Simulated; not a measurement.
**HfTe2: how the settings move a single-point run**

Question: which choices in the input matter for HfTe2?

Computed with an electronic-structure code (reference: DFT, PBEsol, plane waves, PAW, unless a step's input says otherwise).

1 further run of the same task is left out (it didn't finish).

**1. The system as given**

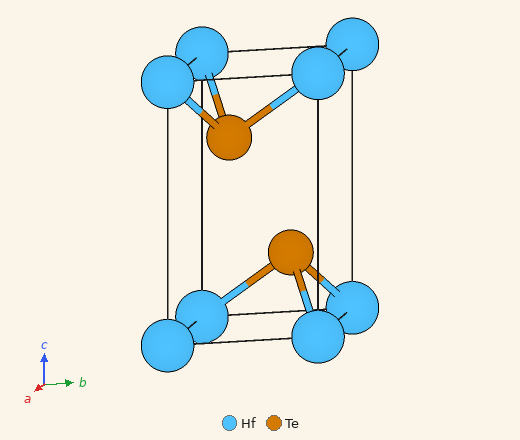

The starting structure, seen slightly off an axis (hafnium blue, tellurium orange). Atoms on the faces are drawn again on the opposite ones.

Structure file:

```
Hf Te
1.0
     3.97431    0.00000    0.00000
    -1.98715    3.44185    0.00000
     0.00000    0.00000    6.76008
Hf Te
1 2
Direct
  0.00000 0.00000 0.00000
  0.33333 0.66667 0.25810
  0.66667 0.33333 0.74190
```

**2. The reference run**

Contents of input.yaml:

```yaml
crystal:
  lattice:
    - [3.9743065432, 0.0, 0.0]
    - [-1.9871532716, 3.4418504288, 0.0]
    - [0.0, 0.0, 6.7600781363]
  atoms:
    - { symbol: Hf, position: [0.0, 0.0, 0.0] }
    - { symbol: Te, position: [0.3333333333, 0.6666666667, 0.258095509] }
    - { symbol: Te, position: [0.6666666667, 0.3333333333, 0.741904491] }
kpoints:
  mp_grid: { grid: [6, 6, 4] }
hamiltonian:
  xc: pbesol
scf:
  occupations: { method: fermi_dirac, width: 0.02 }
  n_extra_bands: 4
output:
  forces: true
  stress: true
  eigenvalues: true
  write_density: true
  write_potential: true
  elf: true
  volumetric_format: npy
```

Run with:

```console
$ dft run input.yaml --threads 4 --pin off --max-ram 3686MiB --backend cpu --events-out ev --progress --plain --runs-dir out
```

Standard output, cut to the lines that bear on the results:

```text
Warning: RAYON_NUM_THREADS=4 ignored (pool sized by the plan → 4); use --threads N
scf.n_extra_bands = 4 over 29 filled bands (N_el = 58.0): the run solves 33 bands
[...]
Pseudopotentials: kind: paw
Pseudopotential: Hf, paw, valence charge 26, recommended cutoff 420 eV (normal), Hf.paw
Pseudopotential: Te, paw, valence charge 16, recommended cutoff 420 eV (normal), Te.paw
Functional definition: PBEsol
[...]
Crystal: 3 atoms, lattice volume = 92.471 Å³
Basis set: ecut = 420 eV, 1823 PW (Γ), exchange–correlation on 54×54×96 points (8 copies of the dense FFT grid, shifted against one another)
Bands: 33, of which v1, the nominal top of the filled ones, is band 29 counted from 1 (28 counted from 0)
Symmetry: 12 space group operations
Space group: P-3m1 (ITA 164), of the structure as read, at distance tolerance 4.5e-5 Å
k-points: 24 of 144
[...]
SCF iter   1: F=—  HF=-29403.434811 eV  |F-HF|=—  |Δ(HF+E_count)|=         —  Δρ=2.93e-3  dr2=1.42e-2  ethr=1.77e-3  ⟨swp⟩=6.2  Hψ=3065  notcnv=0
[...]
SCF iter   8: F=-29403.431841 eV  HF=-29403.431841 eV  |F-HF|=9.82e-11  |Δ(HF+E_count)|=   8.88e-9  Δρ=2.60e-6  dr2=6.20e-9  ethr=1.72e-10  ⟨swp⟩=8.1  Hψ=4717  notcnv=0
[...]
SCF converged after 8 iterations
Free energy (F): -29403.431841 eV
[...]
E sigma→0 (E₀):  -29403.430476 eV
Entropy (-TS):   -0.002730 eV (-0.910 meV/atom)
Fermi energy:    10.827555 eV
[...]
--- Forces (eV/Å), atoms counted from 1 ---
  atom   1  Hf     0.00000000    -0.00000000     0.00000000
  atom   2  Te     0.00000000    -0.00000000     0.01353770
  atom   3  Te     0.00000000     0.00000000    -0.01353770
[...]
--- Stress (GPa, compression-positive) ---
       -2.364416      -0.000000       0.000000
       -0.000000      -2.364416       0.000000
        0.000000       0.000000      -0.636833
  P = ⅓ Tr σ = -1.7886 GPa (-17.886 kbar)
--- Band table (eV; the first three rows and the last of 24) ---
[...]
```

It took 3.2 s on 4 threads of Arm Neoverse N1, shared host; peak memory 0.48 GiB.

**3. Variant: occupations.method cold, occupations.width 0.05**

Edit input.yaml of step 2 so:

```diff
@@ -14,3 +14,3 @@
 scf:
-  occupations: { method: fermi_dirac, width: 0.02 }
+  occupations: { method: cold, width: 0.05 }
   n_extra_bands: 4
@@ -20,5 +20 @@
   eigenvalues: true
-  write_density: true
-  write_potential: true
-  elf: true
-  volumetric_format: npy
```

Run with:

```console
$ dft run input.yaml --threads 4 --pin off --max-ram 3686MiB --backend cpu --events-out ev --progress --plain --runs-dir out
```

Standard output, cut to the lines that bear on the results:

```text
Warning: RAYON_NUM_THREADS=4 ignored (pool sized by the plan → 4); use --threads N
scf.n_extra_bands = 4 over 29 filled bands (N_el = 58.0): the run solves 33 bands
[...]
Pseudopotentials: kind: paw
Pseudopotential: Hf, paw, valence charge 26, recommended cutoff 420 eV (normal), Hf.paw
Pseudopotential: Te, paw, valence charge 16, recommended cutoff 420 eV (normal), Te.paw
Functional definition: PBEsol
[...]
Crystal: 3 atoms, lattice volume = 92.471 Å³
Basis set: ecut = 420 eV, 1823 PW (Γ), exchange–correlation on 54×54×96 points (8 copies of the dense FFT grid, shifted against one another)
Bands: 33, of which v1, the nominal top of the filled ones, is band 29 counted from 1 (28 counted from 0)
Symmetry: 12 space group operations
Space group: P-3m1 (ITA 164), of the structure as read, at distance tolerance 4.5e-5 Å
k-points: 24 of 144
[...]
Free energy (F): -29403.430824 eV
[...]
E sigma→0 (E₀):  -29403.430309 eV
Entropy (-TS):   -0.001543 eV (-0.514 meV/atom)
Fermi energy:    10.835873 eV
Step filling:    the computed levels leave a gap of 0.0208 eV = 0.4 smearing widths at the electron count; against every level under it full and every level over it empty, smearing changes F+E_penalty+E_count by -0.722 meV and its σ→0 estimate by -0.208 meV
[...]
--- Forces (eV/Å), atoms counted from 1 ---
  atom   1  Hf     0.00000000     0.00000000     0.00000000
  atom   2  Te    -0.00000000    -0.00000000     0.01411023
  atom   3  Te    -0.00000000     0.00000000    -0.01411023
[...]
--- Stress (GPa, compression-positive) ---
       -2.366224       0.000000       0.000000
       -0.000000      -2.366224       0.000000
        0.000000      -0.000000      -0.636409
  P = ⅓ Tr σ = -1.7896 GPa (-17.896 kbar)
--- Band table (eV; the first three rows and the last of 24) ---
[...]
```

Wall time 2.5 s (4 threads of Arm Neoverse N1, shared host); peak memory 0.47 GiB.

Changing the smearing leaves the energy as it was (+0.1 meV/atom).

**4. The same system, input altered**

Edit input.yaml of step 2 so:

```diff
@@ -14,3 +14,3 @@
 scf:
-  occupations: { method: fermi_dirac, width: 0.02 }
+  occupations: { method: fixed }
   n_extra_bands: 4
@@ -20,5 +20 @@
   eigenvalues: true
-  write_density: true
-  write_potential: true
-  elf: true
-  volumetric_format: npy
```

Run with:

```console
$ dft run input.yaml --threads 4 --pin off --max-ram 3686MiB --backend cpu --events-out ev --progress --plain --runs-dir out
```

Standard output, cut to the lines that bear on the results:

```text
Warning: RAYON_NUM_THREADS=4 ignored (pool sized by the plan → 4); use --threads N
scf.n_extra_bands = 4 over 29 filled bands (N_el = 58.0): the run solves 33 bands
[...]
Pseudopotentials: kind: paw
Pseudopotential: Hf, paw, valence charge 26, recommended cutoff 420 eV (normal), Hf.paw
Pseudopotential: Te, paw, valence charge 16, recommended cutoff 420 eV (normal), Te.paw
Functional definition: PBEsol
[...]
Crystal: 3 atoms, lattice volume = 92.471 Å³
Basis set: ecut = 420 eV, 1823 PW (Γ), exchange–correlation on 54×54×96 points (8 copies of the dense FFT grid, shifted against one another)
Bands: 33, of which v1, the nominal top of the filled ones, is band 29 counted from 1 (28 counted from 0)
Symmetry: 12 space group operations
Space group: P-3m1 (ITA 164), of the structure as read, at distance tolerance 4.5e-5 Å
k-points: 24 of 144
[...]
SCF iter   1: F=—  HF=-29403.394606 eV  |F-HF|=—  |Δ(HF+E_count)|=         —  Δρ=2.21e-3  dr2=4.63e-3  ethr=1.77e-3  ⟨swp⟩=5.0  Hψ=2617  notcnv=0  defer=34
[...]
SCF iter   8: F=-29403.393929 eV  HF=-29403.393929 eV  |F-HF|=8.20e-9  |Δ(HF+E_count)|=   1.85e-7  Δρ=2.72e-6  dr2=1.04e-8  ethr=1.72e-10  ⟨swp⟩=8.1  Hψ=3507  notcnv=0
[...]
SCF converged after 8 iterations
Free energy (F): -29403.393929 eV
[...]
E sigma→0 (E₀):  -29403.393929 eV
Fermi energy:    11.184361 eV
[...]
--- Forces (eV/Å), atoms counted from 1 ---
  atom   1  Hf    -0.00000000     0.00000000     0.00000000
  atom   2  Te    -0.00000000    -0.00000000    -0.06283970
  atom   3  Te     0.00000000     0.00000000     0.06283970
[...]
--- Stress (GPa, compression-positive) ---
       -1.254120       0.000000       0.000000
       -0.000000      -1.254120       0.000000
        0.000000       0.000000      -1.089415
  P = ⅓ Tr σ = -1.1992 GPa (-11.992 kbar)
--- Band table (eV; the first three rows and the last of 24) ---
[...]
```

Run time: 2.8 s. Hardware: 4 threads of Arm Neoverse N1, shared host; peak memory 0.48 GiB.

**5. Checking the result**

The program finished normally, with warnings (band overlap at count, metallic iterate). That alone doesn't make the input a sound one.

In the input, scf.occupations.method is fixed; scf.occupations.width is missing. What could go wrong: fixed occupations where they can't hold. It still converged here, which does not make the setting sound.

The way back: set scf.occupations.method to fermi_dirac and scf.occupations.width to 0.02.

Changing the smearing moves the energy by +12.2 meV/atom (σ→0 values), and the pressure goes from -1.8 to -1.2 GPa and the largest force goes from 0.01 to 0.06 eV/Å.

**6. Variant: ecutwfc 200**

Edit input.yaml of step 2 so:

```diff
@@ -20,5 +20,3 @@
   eigenvalues: true
-  write_density: true
-  write_potential: true
-  elf: true
-  volumetric_format: npy
+basis:
+  ecutwfc: 200
```

Run with:

```console
$ dft run input.yaml --threads 4 --pin off --max-ram 3686MiB --backend cpu --events-out ev --progress --plain --runs-dir out
```

Standard output, cut to the lines that bear on the results:

```text
Warning: basis.ecutwfc = 200 eV is below the records' recommended 420 eV, and the density's cutoff is lower with it unless basis.ecutrho_ratio is high enough to keep the records' density cutoff: compare with a run at a higher cutoff
Warning: RAYON_NUM_THREADS=4 ignored (pool sized by the plan → 4); use --threads N
scf.n_extra_bands = 4 over 29 filled bands (N_el = 58.0): the run solves 33 bands
[...]
Pseudopotentials: kind: paw
Pseudopotential: Hf, paw, valence charge 26, recommended cutoff 420 eV (normal), Hf.paw
Pseudopotential: Te, paw, valence charge 16, recommended cutoff 420 eV (normal), Te.paw
Functional definition: PBEsol
[...]
Crystal: 3 atoms, lattice volume = 92.471 Å³
Basis set: ecut = 200 eV, 597 PW (Γ), exchange–correlation on 40×40×64 points (8 copies of the dense FFT grid, shifted against one another)
Bands: 33, of which v1, the nominal top of the filled ones, is band 29 counted from 1 (28 counted from 0)
Symmetry: 12 space group operations
Space group: P-3m1 (ITA 164), of the structure as read, at distance tolerance 4.5e-5 Å
k-points: 24 of 144
[...]
SCF iter   1: F=—  HF=-29385.424384 eV  |F-HF|=—  |Δ(HF+E_count)|=         —  Δρ=5.23e-2  dr2=1.27e0  ethr=1.77e-3  ⟨swp⟩=5.3  Hψ=2646  notcnv=0
[...]
SCF iter   9: F=-29382.632988 eV  HF=-29382.632988 eV  |F-HF|=1.46e-11  |Δ(HF+E_count)|=   1.58e-8  Δρ=1.41e-6  dr2=1.97e-9  ethr=1.45e-10  ⟨swp⟩=2.0  Hψ=2377  notcnv=0
[...]
SCF converged after 9 iterations
Free energy (F): -29382.632988 eV
[...]
E sigma→0 (E₀):  -29382.631592 eV
Entropy (-TS):   -0.002792 eV (-0.931 meV/atom)
Fermi energy:    10.731548 eV
[...]
--- Forces (eV/Å), atoms counted from 1 ---
  atom   1  Hf    -0.00000000    -0.00000000     0.00000000
  atom   2  Te     0.00000000    -0.00000000    -0.03352693
  atom   3  Te     0.00000000     0.00000000     0.03352693
[...]
--- Stress (GPa, compression-positive) ---
       -0.365411       0.000000       0.000000
       -0.000000      -0.365411       0.000000
        0.000000       0.000000       0.283253
  P = ⅓ Tr σ = -0.1492 GPa (-1.492 kbar)
--- Band table (eV; the first three rows and the last of 24) ---
[...]
```

Wall time 1.4 s (4 threads of Arm Neoverse N1, shared host); peak memory 0.38 GiB.

Changing the cutoff moves the energy by +6.93 eV/atom, and the pressure goes from -1.8 to -0.1 GPa. The lower cutoff gives the higher energy: the smaller basis describes the state less well. The log warns that the cutoff is under what these potentials recommend, so the shift is basis error.

**7. Variant: ecutwfc 250**

Edit input.yaml of step 2 so:

```diff
@@ -20,5 +20,3 @@
   eigenvalues: true
-  write_density: true
-  write_potential: true
-  elf: true
-  volumetric_format: npy
+basis:
+  ecutwfc: 250
```

Run with:

```console
$ dft run input.yaml --threads 4 --pin off --max-ram 3686MiB --backend cpu --events-out ev --progress --plain --runs-dir out
```

Standard output, cut to the lines that bear on the results:

```text
Warning: basis.ecutwfc = 250 eV is below the records' recommended 420 eV, and the density's cutoff is lower with it unless basis.ecutrho_ratio is high enough to keep the records' density cutoff: compare with a run at a higher cutoff
Warning: RAYON_NUM_THREADS=4 ignored (pool sized by the plan → 4); use --threads N
scf.n_extra_bands = 4 over 29 filled bands (N_el = 58.0): the run solves 33 bands
[...]
Pseudopotentials: kind: paw
Pseudopotential: Hf, paw, valence charge 26, recommended cutoff 420 eV (normal), Hf.paw
Pseudopotential: Te, paw, valence charge 16, recommended cutoff 420 eV (normal), Te.paw
Functional definition: PBEsol
[...]
Crystal: 3 atoms, lattice volume = 92.471 Å³
Basis set: ecut = 250 eV, 821 PW (Γ), exchange–correlation on 48×48×72 points (8 copies of the dense FFT grid, shifted against one another)
Bands: 33, of which v1, the nominal top of the filled ones, is band 29 counted from 1 (28 counted from 0)
Symmetry: 12 space group operations
Space group: P-3m1 (ITA 164), of the structure as read, at distance tolerance 4.5e-5 Å
k-points: 24 of 144
[...]
SCF iter   1: F=—  HF=-29401.177020 eV  |F-HF|=—  |Δ(HF+E_count)|=         —  Δρ=1.24e-2  dr2=7.47e-2  ethr=1.77e-3  ⟨swp⟩=5.7  Hψ=2785  notcnv=0
[...]
SCF iter   7: F=-29400.837350 eV  HF=-29400.837350 eV  |F-HF|=4.81e-8  |Δ(HF+E_count)|=   3.74e-8  Δρ=7.72e-6  dr2=6.55e-8  ethr=1.72e-10  ⟨swp⟩=6.2  Hψ=3173  notcnv=0
[...]
SCF converged after 7 iterations
Free energy (F): -29400.837350 eV
[...]
E sigma→0 (E₀):  -29400.835994 eV
Entropy (-TS):   -0.002711 eV (-0.904 meV/atom)
Fermi energy:    10.803854 eV
[...]
--- Forces (eV/Å), atoms counted from 1 ---
  atom   1  Hf    -0.00000000     0.00000000     0.00000000
  atom   2  Te     0.00000000    -0.00000000     0.00882777
  atom   3  Te     0.00000000     0.00000000    -0.00882777
[...]
--- Stress (GPa, compression-positive) ---
       -2.152623       0.000000       0.000000
        0.000000      -2.152623      -0.000000
        0.000000      -0.000000      -0.576978
  P = ⅓ Tr σ = -1.6274 GPa (-16.274 kbar)
--- Band table (eV; the first three rows and the last of 24) ---
[...]
```

Run time: 1.5 s. Hardware: 4 threads of Arm Neoverse N1, shared host; peak memory 0.4 GiB.

Changing the cutoff moves the energy by +864.8 meV/atom. The lower cutoff gives the higher energy: the smaller basis describes the state less well. The log warns that the cutoff is under what these potentials recommend, so the shift is basis error.

**8. Changed: mp_grid.shift [0, 0, 0.5]**

Edit input.yaml of step 2 so:

```diff
@@ -10,3 +10,3 @@
 kpoints:
-  mp_grid: { grid: [6, 6, 4] }
+  mp_grid: { grid: [6, 6, 4], shift: [0, 0, 0.5] }
 hamiltonian:
@@ -20,5 +20 @@
   eigenvalues: true
-  write_density: true
-  write_potential: true
-  elf: true
-  volumetric_format: npy
```

Run with:

```console
$ dft run input.yaml --threads 4 --pin off --max-ram 3686MiB --backend cpu --events-out ev --progress --plain --runs-dir out
```

Standard output, cut to the lines that bear on the results:

```text
Warning: RAYON_NUM_THREADS=4 ignored (pool sized by the plan → 4); use --threads N
scf.n_extra_bands = 4 over 29 filled bands (N_el = 58.0): the run solves 33 bands
[...]
Pseudopotentials: kind: paw
Pseudopotential: Hf, paw, valence charge 26, recommended cutoff 420 eV (normal), Hf.paw
Pseudopotential: Te, paw, valence charge 16, recommended cutoff 420 eV (normal), Te.paw
Functional definition: PBEsol
[...]
Crystal: 3 atoms, lattice volume = 92.471 Å³
Basis set: ecut = 420 eV, 1823 PW (Γ), exchange–correlation on 54×54×96 points (8 copies of the dense FFT grid, shifted against one another)
Bands: 33, of which v1, the nominal top of the filled ones, is band 29 counted from 1 (28 counted from 0)
Symmetry: 12 space group operations
Space group: P-3m1 (ITA 164), of the structure as read, at distance tolerance 4.5e-5 Å
k-points: 20 of 144
[...]
SCF iter   1: F=—  HF=-29403.436302 eV  |F-HF|=—  |Δ(HF+E_count)|=         —  Δρ=2.81e-3  dr2=1.22e-2  ethr=1.77e-3  ⟨swp⟩=6.2  Hψ=2561  notcnv=0
[...]
SCF iter   6: F=-29403.433739 eV  HF=-29403.433739 eV  |F-HF|=3.77e-8  |Δ(HF+E_count)|=   4.48e-8  Δρ=7.32e-6  dr2=4.89e-8  ethr=1.72e-10  ⟨swp⟩=6.0  Hψ=2945  notcnv=0
[...]
SCF converged after 6 iterations
Free energy (F): -29403.433739 eV
[...]
E sigma→0 (E₀):  -29403.432943 eV
Entropy (-TS):   -0.001592 eV (-0.531 meV/atom)
Fermi energy:    10.814592 eV
[...]
--- Forces (eV/Å), atoms counted from 1 ---
  atom   1  Hf     0.00000000     0.00000000     0.00000000
  atom   2  Te     0.00000000    -0.00000000     0.00843203
  atom   3  Te    -0.00000000     0.00000000    -0.00843203
[...]
--- Stress (GPa, compression-positive) ---
       -2.407432       0.000000       0.000000
        0.000000      -2.407432       0.000000
        0.000000       0.000000      -0.506498
  P = ⅓ Tr σ = -1.7738 GPa (-17.738 kbar)
--- Band table (eV; the first three rows and the last of 20) ---
[...]
```

It took 2 s on 4 threads of Arm Neoverse N1, shared host; peak memory 0.47 GiB.

Changing the k-point mesh moves the energy by -0.6 meV/atom. The energy is not variational in the mesh, so the sign tells nothing.

**9. Variant: ecutrho_ratio 8**

Edit input.yaml of step 2 so:

```diff
@@ -16,2 +16,3 @@
   n_extra_bands: 4
+  max_iter: 62
 output:
@@ -20,5 +21,3 @@
   eigenvalues: true
-  write_density: true
-  write_potential: true
-  elf: true
-  volumetric_format: npy
+basis:
+  ecutrho_ratio: 8
```

Run with:

```console
$ dft run input.yaml --threads 4 --pin off --max-ram 3686MiB --backend cpu --events-out ev --progress --plain --runs-dir out
```

Standard output, cut to the lines that bear on the results:

```text
Warning: RAYON_NUM_THREADS=4 ignored (pool sized by the plan → 4); use --threads N
scf.n_extra_bands = 4 over 29 filled bands (N_el = 58.0): the run solves 33 bands
[...]
Pseudopotentials: kind: paw
Pseudopotential: Hf, paw, valence charge 26, recommended cutoff 420 eV (normal), Hf.paw
Pseudopotential: Te, paw, valence charge 16, recommended cutoff 420 eV (normal), Te.paw
Functional definition: PBEsol
[...]
Crystal: 3 atoms, lattice volume = 92.471 Å³
Basis set: ecut = 420 eV, 1823 PW (Γ), exchange–correlation on 80×80×128 points (8 copies of the dense FFT grid, shifted against one another)
Bands: 33, of which v1, the nominal top of the filled ones, is band 29 counted from 1 (28 counted from 0)
Symmetry: 12 space group operations
Space group: P-3m1 (ITA 164), of the structure as read, at distance tolerance 4.5e-5 Å
k-points: 24 of 144
[...]
SCF iter   1: F=—  HF=-29403.434832 eV  |F-HF|=—  |Δ(HF+E_count)|=         —  Δρ=2.94e-3  dr2=1.42e-2  ethr=1.77e-3  ⟨swp⟩=6.2  Hψ=3065  notcnv=0
[...]
SCF iter   8: F=-29403.431836 eV  HF=-29403.431836 eV  |F-HF|=6.48e-10  |Δ(HF+E_count)|=   8.31e-9  Δρ=2.77e-6  dr2=6.52e-9  ethr=1.72e-10  ⟨swp⟩=4.2  Hψ=2656  notcnv=0
[...]
SCF converged after 8 iterations
Free energy (F): -29403.431836 eV
[...]
E sigma→0 (E₀):  -29403.430471 eV
Entropy (-TS):   -0.002730 eV (-0.910 meV/atom)
Fermi energy:    10.827555 eV
[...]
--- Forces (eV/Å), atoms counted from 1 ---
  atom   1  Hf     0.00000000    -0.00000000     0.00000000
  atom   2  Te    -0.00000000    -0.00000000     0.01353672
  atom   3  Te    -0.00000000     0.00000000    -0.01353672
[...]
--- Stress (GPa, compression-positive) ---
       -2.364412      -0.000000       0.000000
       -0.000000      -2.364412       0.000000
        0.000000       0.000000      -0.636831
  P = ⅓ Tr σ = -1.7886 GPa (-17.886 kbar)
--- Band table (eV; the first three rows and the last of 24) ---
[...]
```

Run time: 2.7 s. Hardware: 4 threads of Arm Neoverse N1, shared host; peak memory 0.54 GiB.

Changing the numerical grids leaves the energy as it was (0.0 meV/atom).

**10. All runs together**

```csv
run,ending,energy change,pressure (GPa),gap (eV),force (eV/Å),cycles,time
reference,converged,0,-1.8,0.00,0.01,8,3.2 s
"1: occupations.method cold, occupations.width 0.05",converged,+0.1 meV/atom (σ→0),-1.8,0.00,0.01,8,2.5 s
"2: occupations.method fixed, width left out",converged,+12.2 meV/atom (σ→0),-1.2,0.00,0.06,8,2.8 s
3: ecutwfc 200,converged,+6.93 eV/atom,-0.1,0.00,0.03,9,1.4 s
4: ecutwfc 250,converged,+864.8 meV/atom,-1.6,0.00,0.01,7,1.5 s
"5: mp_grid.shift [0, 0, 0.5]",converged,-0.6 meV/atom,-1.8,0.00,0.01,6,2 s
6: ecutrho_ratio 8,converged,0.0 meV/atom,-1.8,0.00,0.01,8,2.7 s
```

Times don't compare one to one where runs were asked for different outputs or read a saved state (see the inputs); cycles may leave out searches for a lower state.

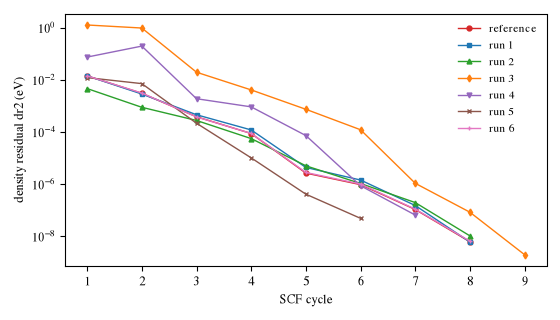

Residual by cycle in the longest SCF loop of each run; runs are numbered as in the table.

What this shows: Run 2 forced a fixed filling on bands that overlap, as the log warns, so it is not on the ground state. Runs 3 and 4 ran under the cutoff that the potentials recommend, as the log warns, so basis error is mixed into their values, and swamps them where the cutoff is far short. Of the variants the dearest is «occupations.method fixed, width left out» (2.8 s), the cheapest «ecutwfc 200» (1.4 s), on a shared host.
